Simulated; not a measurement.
## Run report: Bi₂TeSe₂, band-structure calculation (part 2 of 2)

The same run, continued: Bi₂TeSe₂ (R-3m, 5 atoms in the cell); DFT, PBE0, plane waves, PAW, no spin polarisation; cutoff 420 eV, 4×4×4 k-mesh, fixed occupations. The structure was built on a prototype by a generator; it need not be a known phase. The geometry comes from this level: r2scan-rvv10.

Geometry of the input (Å; fractional positions):
```
2.1170  1.2222  9.9305
-2.1170  1.2222  9.9305
0.0000  -2.4445  9.9305
Bi 0.4044  0.4044  0.4044
Bi 0.5956  0.5956  0.5956
Se 0.2117  0.2117  0.2117
Se 0.7883  0.7883  0.7883
Te 0.0000  0.0000  0.0000
```

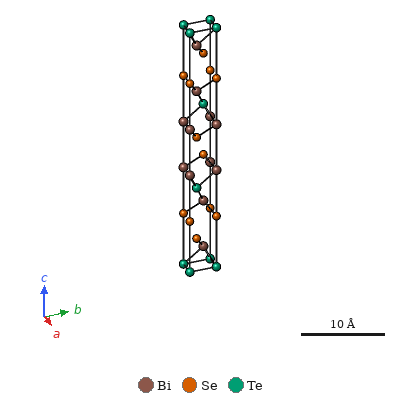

The input geometry (ball-and-stick view of the cell 3 times as large as that of the calculation, set on its symmetry axes, seen slightly off an axis).

## What the program printed, continued
```
SCF iter   1: F=—  HF=-42720.216306 eV  |F-HF|=—  |Δ(HF+E_count)|=         —  Δρ=4.94e-5  dr2=4.31e-6  ethr=1.23e-6  ⟨swp⟩=2.2  Hψ=1263  notcnv=0
preconditioner: auto → none  [insulator: Δε(μ)=1.766 eV  Ē_g=9.880 eV  n_scr=42 (ndim 8)  ℏωp=15.8 eV  f_vac=0.036]
SCF iter   2: F=—  HF=-42720.216309 eV  |F-HF|=—  |Δ(HF+E_count)|=   2.98e-6  Δρ=2.24e-5  dr2=6.35e-7  ethr=5.01e-9  ⟨swp⟩=4.0  Hψ=2175  notcnv=0
SCF iter   3: F=—  HF=-42720.216311 eV  |F-HF|=—  |Δ(HF+E_count)|=   1.79e-6  Δρ=1.47e-5  dr2=3.52e-7  ethr=3.94e-10  ⟨swp⟩=4.2  Hψ=1911  notcnv=0
SCF iter   4: F=—  HF=-42720.216311 eV  |F-HF|=—  |Δ(HF+E_count)|=   5.57e-8  Δρ=3.55e-6  dr2=2.02e-8  ethr=3.92e-10  ⟨swp⟩=2.8  Hψ=1286  notcnv=0
SCF iter   5: F=—  HF=-42720.216311 eV  |F-HF|=—  |Δ(HF+E_count)|=   5.71e-8  Δρ=1.40e-6  dr2=5.20e-9  ethr=1.47e-11  ⟨swp⟩=4.8  Hψ=1732  notcnv=0  defer=1
SCF iter   6: F=-42720.216311 eV  HF=-42720.216311 eV  |F-HF|=1.89e-10  |Δ(HF+E_count)|=   1.82e-9  Δρ=3.97e-7  dr2=6.01e-10  ethr=5.73e-12  ⟨swp⟩=3.0  Hψ=1455  notcnv=0
SCF 3 converged in 6 iterations: F = -42720.216311 eV  dr2 = 6.01e-10
  Residual-converged pass: ⟨swp⟩=3.5  Hψ=1650  notcnv=0  max |occ|·‖R‖ = 7.0e-7 eV (tolerance 7.0e-7 eV)  dr2=6.05e-10  dr2_onsite=3.42e-10  max |Δocc| = 0.0e0
hybrid outer 2: dexx = +2.280e-6 eV, tail = 7.58e-8 eV, Δε = 2.65e-3 eV (about 9.51e-5 eV left of the loop's levels), ΔF = 1.01e-2 eV/Å (tail 1.68e-3)
Frozen-core exchange: fock
SCF iter   1: F=—  HF=-42720.216311 eV  |F-HF|=—  |Δ(HF+E_count)|=         —  Δρ=1.47e-6  dr2=3.04e-9  ethr=4.86e-10  ⟨swp⟩=3.0  Hψ=1276  notcnv=0
preconditioner: auto → none  [insulator: Δε(μ)=1.767 eV  Ē_g=9.881 eV  n_scr=42 (ndim 8)  ℏωp=15.8 eV  f_vac=0.036]
SCF iter   2: F=-42720.216311 eV  HF=-42720.216311 eV  |F-HF|=2.18e-11  |Δ(HF+E_count)|=  6.62e-10  Δρ=3.22e-7  dr2=3.29e-10  ethr=3.47e-12  ⟨swp⟩=4.0  Hψ=2110  notcnv=0
SCF 4 converged in 2 iterations: F = -42720.216311 eV  dr2 = 3.29e-10
  Residual-converged pass: ⟨swp⟩=3.0  Hψ=1215  notcnv=0  max |occ|·‖R‖ = 9.5e-7 eV (tolerance 9.5e-7 eV)  dr2=3.29e-10  dr2_onsite=2.94e-11  max |Δocc| = 0.0e0
hybrid outer 3: dexx = +1.370e-9 eV, tail = 7.46e-10 eV, Δε = 6.75e-5 eV (about 1.30e-5 eV left of the loop's levels), ΔF = 2.34e-4 eV/Å (tail 2.01e-4)
the search or the solves at the SCF's close seem to have found levels that the self-consistency loop had missed (the run counts 1). By its estimate they hold under 1e-12 electrons; where the run keeps them, the occupations were computed again with them
NSCF: frozen V_eff on 8 k-points
hybrid SCF converged: 3 outer / 18 inner (+6 warm-up), last move |dexx| = 1.37e-9 eV, tail = 7.46e-10 eV
Stability not checked: this state was not tested for a lower state beside it, because the functional holds exact exchange (a hybrid, or Hartree-Fock), whose exchange loop this test does not read (fock_operator; see scf.lower_state_search)
Free energy (F): -42720.216311 eV
Frozen-core exchange: fock
Harris-Foulkes:  -42720.216311 eV  (|F-HF|=2.18e-11)
Internal energy: -42720.216311 eV  (E = F + TS)
E sigma→0 (E₀):  -42720.216311 eV
Fermi energy:    7.977691 eV
--- Per-component energies (eV) ---
  E_band       = -1462.141513
  E_kinetic    = 1013.843667
  E_local      = -9322.823684  (includes V_loc(G=0)·N_el)
  E_nonlocal   = -375.709250
  E_hartree    = 4271.373177
  E_xc         = -489.631289
  E_vxc        = -454.574925  (∫ρ·V_xc dr)
  E_exx        = -283.245497  (= α·E_x^exact, valence–valence)
  E_paw        = -29679.920815  (= ΣΔE_a)
  E_vpaw       = -299.130115  (= ΣTr[D̂ρ^β])
  E_aug_tail   = -0.002191  (compensation charges beyond the density's cutoff)
  E_ewald      = -7852.119259
  E_core_change = -1.981169  (= ΣΔE_core)
  E_smearing   = -0.000000  (= −TS)
  E_closure    = 0.000000  (closes the sum)
  Σ components = -42720.216311   (vs F -42720.216311, Δ=0.00e0)
--- Forces (eV/Å), atoms counted from 1 ---
  atom   1  Bi     0.00000000    -0.00000000     0.03006765
  atom   2  Bi     0.00000000     0.00000000    -0.03006765
  atom   3  Se     0.00000000    -0.00000000     0.21421019
  atom   4  Se     0.00000000     0.00000000    -0.21421019
  atom   5  Te     0.00000000    -0.00000000     0.00000000
  max |Σ_I F_I| component: 1.05e-30 eV/Å
--- Stress (GPa, compression-positive) ---
       -0.082990       0.000000       0.000000
        0.000000      -0.082990      -0.000000
        0.000000      -0.000000       0.039242
  P = ⅓ Tr σ = -0.0422 GPa (-0.422 kbar)
--- Band table (eV; the first three rows and the last of 13) ---
  k-point 0: bands = ["-43.2186", "-43.2186", "-43.2185", "-43.2185", "-43.1983", "-43.1983", "-43.1978", "-43.1978", "-43.1892", "-43.1891", "-30.6540", "-30.6408", "-30.6408", "-30.5812", "-30.5812", "-17.1936", "-17.1936", "-17.1914", "-17.1914", "-17.1734", "-17.1718", "-17.1645", "-17.1645", "-17.1637", "-17.1637", "-7.4123", "-6.9229", "-4.8886", "-2.3519", "-0.8495", "5.8156", "5.8477", "5.8771", "5.8771", "6.0249", "6.0249", "7.3440", "7.3440", "7.9777", "9.7446", "10.4184", "10.4184", "11.5043", "11.8473"]
  k-point 1: bands = ["-43.2186", "-43.2185", "-43.2185", "-43.2184", "-43.1983", "-43.1983", "-43.1979", "-43.1978", "-43.1891", "-43.1891", "-30.6535", "-30.6411", "-30.6409", "-30.5811", "-30.5801", "-17.2035", "-17.2009", "-17.1885", "-17.1862", "-17.1704", "-17.1687", "-17.1644", "-17.1624", "-17.1603", "-17.1594", "-6.8452", "-6.4389", "-4.5089", "-2.7866", "-1.6026", "3.6460", "4.0978", "4.8071", "4.9837", "5.3879", "6.2441", "6.9576", "7.1372", "7.5668", "10.4097", "10.8603", "11.2226", "12.1963", "12.4739"]
  k-point 2: bands = ["-43.2186", "-43.2185", "-43.2184", "-43.2184", "-43.1983", "-43.1982", "-43.1979", "-43.1977", "-43.1891", "-43.1890", "-30.6530", "-30.6414", "-30.6410", "-30.5810", "-30.5790", "-17.2138", "-17.2111", "-17.1868", "-17.1836", "-17.1734", "-17.1716", "-17.1574", "-17.1553", "-17.1528", "-17.1523", "-5.8570", "-5.7516", "-4.1928", "-3.6022", "-2.6806", "2.2446", "4.2546", "4.3112", "4.5492", "4.6505", "4.9328", "5.8769", "7.0284", "7.4936", "9.9988", "11.0268", "12.1825", "12.3761", "13.0527"]
  k-point 12: bands = ["-43.2186", "-43.2186", "-43.2185", "-43.2185", "-43.1983", "-43.1983", "-43.1978", "-43.1978", "-43.1892", "-43.1891", "-30.6540", "-30.6408", "-30.6408", "-30.5812", "-30.5812", "-17.1935", "-17.1935", "-17.1914", "-17.1914", "-17.1733", "-17.1720", "-17.1646", "-17.1646", "-17.1637", "-17.1637", "-7.2378", "-7.1674", "-4.6627", "-2.7455", "-0.5492", "5.2290", "5.8328", "5.8328", "6.0990", "6.0990", "6.4876", "7.2702", "7.2702", "7.7787", "9.8951", "10.7140", "10.7140", "11.3891", "11.5158"]
```

## File bands.tsv
```
# k_distance	band_0	band_1	band_2	band_3	band_4	band_5	band_6	band_7	band_8	band_9	band_10	band_11	band_12	band_13	band_14	band_15	band_16	band_17	band_18	band_19	band_20	band_21	band_22	band_23	band_24	band_25	band_26	band_27	band_28	band_29	band_30	band_31	band_32	band_33	band_34	band_35	band_36	band_37	band_38	band_39	band_40	band_41	band_42	band_43
# fermi_ev = 7.977691
# lock_threshold_ev = 1e-6
# [0, 0, 0] at k_distance = 0.000000
# [0.5, 0.5, 0.5] at k_distance = 0.316358
# [0.823234357, 0.176765643, 0.5] at k_distance = 1.275717
# [0.5, -0.176765643, 0.176765643] at k_distance = 1.492918
# [0.5, 0, 0] at k_distance = 2.017558
# [0.3383828215, -0.3383828215, 0] at k_distance = 2.530835
# [0.6616171785, 0, 0.3383828215] at k_distance = 2.743332
# [0.5, 0, 0.5] at k_distance = 3.223011
# levels_relative_to = fermi_ev
# free_energy_ev = -42720.216311
# largest_residual_norms_ev = 1.030e-4 1.052e-4 1.074e-4 1.184e-4 9.729e-5 1.067e-4 1.102e-4 1.146e-4 1.230e-4 1.124e-4 7.105e-5 6.630e-5 6.598e-5 6.622e-5 6.833e-5 1.227e-4 1.289e-4 1.207e-4 1.530e-4 1.296e-4 1.372e-4 1.548e-4 1.571e-4 1.668e-4 1.830e-4 2.944e-4 2.870e-4 3.974e-4 4.025e-4 3.189e-4 7.001e-4 6.648e-4 6.989e-4 7.908e-4 8.169e-4 8.556e-4 8.160e-4 9.776e-4 1.192e-3 9.011e-4 9.095e-4 9.011e-4 1.362e-3 1.569e-3
0.000000	-51.196246	-51.196246	-51.196201	-51.196201	-51.175953	-51.175953	-51.175534	-51.175534	-51.166907	-51.166799	-38.631686	-38.618481	-38.618481	-38.558896	-38.558896	-25.171258	-25.171258	-25.169076	-25.169076	-25.151134	-25.149538	-25.142193	-25.142193	-25.141427	-25.141427	-15.390034	-14.900625	-12.866308	-10.329582	-8.827199	-2.162102	-2.129941	-2.100591	-2.100591	-1.952774	-1.952774	-0.633694	-0.633694	0.000000	1.766901	2.440698	2.440698	3.526625	3.869620
0.316358	-51.196262	-51.196262	-51.196180	-51.196180	-51.175964	-51.175964	-51.175522	-51.175522	-51.166900	-51.166805	-38.631679	-38.618477	-38.618477	-38.558896	-38.558896	-25.171237	-25.171237	-25.169112	-25.169112	-25.150942	-25.149718	-25.142248	-25.142248	-25.141367	-25.141367	-15.215463	-15.145106	-12.640385	-10.723194	-8.526868	-2.748662	-2.144930	-2.144930	-1.878727	-1.878727	-1.490130	-0.707464	-0.707464	-0.198958	1.917373	2.736324	2.736324	3.411377	3.538136
1.275717	-51.196299	-51.196160	-51.196080	-51.196070	-51.175993	-51.175887	-51.175634	-51.175450	-51.166747	-51.166743	-38.630613	-38.618917	-38.618913	-38.557688	-38.557436	-25.181742	-25.181584	-25.173639	-25.169142	-25.139673	-25.139442	-25.138052	-25.137445	-25.136279	-25.135788	-13.534547	-13.514949	-11.735828	-11.734752	-11.361012	-5.243655	-4.570720	-4.514193	-4.278288	-3.531764	-2.899205	-1.741276	-0.963739	-0.628329	2.944722	3.275788	3.937328	5.383237	6.051990
1.492918	-51.196299	-51.196160	-51.196080	-51.196070	-51.175993	-51.175887	-51.175634	-51.175450	-51.166747	-51.166743	-38.630613	-38.618917	-38.618913	-38.557688	-38.557436	-25.181742	-25.181584	-25.173639	-25.169142	-25.139673	-25.139442	-25.138052	-25.137445	-25.136279	-25.135788	-13.534547	-13.514949	-11.735828	-11.734752	-11.361012	-5.243655	-4.570720	-4.514193	-4.278288	-3.531764	-2.899205	-1.741276	-0.963739	-0.628329	2.944722	3.275788	3.937328	5.383237	6.051990
2.017558	-51.196252	-51.196187	-51.196136	-51.196049	-51.176009	-51.175895	-51.175606	-51.175440	-51.166774	-51.166734	-38.630723	-38.619080	-38.618675	-38.558653	-38.556728	-25.191509	-25.188755	-25.164451	-25.161294	-25.151114	-25.149259	-25.135073	-25.132949	-25.130498	-25.130000	-13.834705	-13.729336	-12.170460	-11.579916	-10.658244	-5.733069	-3.723092	-3.666442	-3.428521	-3.327152	-3.044869	-2.100765	-0.949270	-0.484048	2.021121	3.049064	4.204787	4.398361	5.074997
2.530835	-51.196302	-51.196130	-51.196125	-51.196052	-51.175998	-51.175896	-51.175627	-51.175441	-51.166746	-51.166744	-38.630613	-38.618929	-38.618899	-38.557651	-38.557468	-25.181647	-25.181547	-25.173729	-25.169194	-25.139545	-25.139098	-25.137941	-25.137781	-25.136143	-25.136129	-13.527519	-13.515784	-11.745248	-11.717367	-11.374282	-5.259695	-4.625204	-4.471097	-4.291998	-3.231049	-3.185880	-1.642063	-1.112347	-0.611003	2.919650	3.566293	3.731172	5.613154	5.739095
2.743332	-51.196302	-51.196130	-51.196125	-51.196052	-51.175998	-51.175896	-51.175627	-51.175441	-51.166746	-51.166744	-38.630613	-38.618929	-38.618899	-38.557651	-38.557468	-25.181647	-25.181547	-25.173729	-25.169194	-25.139545	-25.139098	-25.137941	-25.137781	-25.136143	-25.136129	-13.527519	-13.515784	-11.745248	-11.717367	-11.374282	-5.259695	-4.625204	-4.471097	-4.291998	-3.231049	-3.185880	-1.642063	-1.112347	-0.611003	2.919650	3.566293	3.731172	5.613154	5.739095
3.223011	-51.196242	-51.196195	-51.196147	-51.196040	-51.176015	-51.175887	-51.175616	-51.175436	-51.166774	-51.166742	-38.630734	-38.619082	-38.618681	-38.558665	-38.556723	-25.191380	-25.188911	-25.164473	-25.161302	-25.151105	-25.149276	-25.134889	-25.133134	-25.130500	-25.130015	-13.852070	-13.706739	-12.144663	-11.664687	-10.595421	-5.383323	-4.604357	-4.045058	-3.689720	-2.904755	-1.862859	-1.737326	-1.261131	-1.030884	2.534349	2.925469	3.670786	4.413236	4.943286
```

## File rho_z.tsv
```
# z_ang	rho[e/angstrom^3]
# format = dft-planar-average/11
# lattice	2.116977304	1.222237416	9.930503465
# lattice	-2.116977304	1.222237416	9.930503465
# lattice	0.000000000	-2.444474832	9.930503464
# sites	5
# site	83	0.000000000	-0.000000000	12.047838826
# site	83	0.000000000	-0.000000000	17.743671567
# site	34	0.000000000	-0.000000000	6.307495084
# site	34	0.000000000	-0.000000000	23.484015309
# site	52	0.000000000	0.000000000	0.000000000
0.000000	4.912306e-1
0.340898	4.807969e-1
0.681796	4.593793e-1
1.022694	4.537811e-1
1.363592	4.900555e-1
1.704490	5.640888e-1
2.045389	6.298666e-1
2.386287	6.349429e-1
2.727185	5.778435e-1
3.068083	5.064058e-1
3.408981	4.603703e-1
3.749879	4.457491e-1
4.090777	4.521199e-1
4.431675	4.668607e-1
4.772573	4.793109e-1
5.113471	4.838722e-1
5.454369	4.793109e-1
5.795268	4.668607e-1
6.136166	4.521199e-1
6.477064	4.457491e-1
6.817962	4.603703e-1
7.158860	5.064058e-1
7.499758	5.778435e-1
7.840656	6.349429e-1
8.181554	6.298666e-1
8.522452	5.640888e-1
8.863350	4.900555e-1
9.204248	4.537811e-1
9.545146	4.593793e-1
9.886045	4.807969e-1
```

## Summary

| quantity | value |
| --- | --- |
| outcome | converged |
| space group (tolerance 0.01 Å) | R-3m (166) |
| electrons treated | 78 |
| free energy | −42720.2163 eV |
| Fermi energy | 7.978 eV |
| gap on the k-point mesh | 1.77 eV |
| pressure | −0.04 GPa |
| largest force (length of the vector) | 0.214 eV/Å |
| hardware | 4 threads of Arm Neoverse N1, 24 GiB of memory available, shared host |
| wall time | 4.8 min (CPU time 18 min) |
| peak memory | 3.4 GiB |

## Remarks

Warnings of the run: the exchange loop's threshold is looser than advised for the stress; the SCF threshold is looser than advised for the printed stress. Spin–orbit coupling is left out, which matters for Bi.
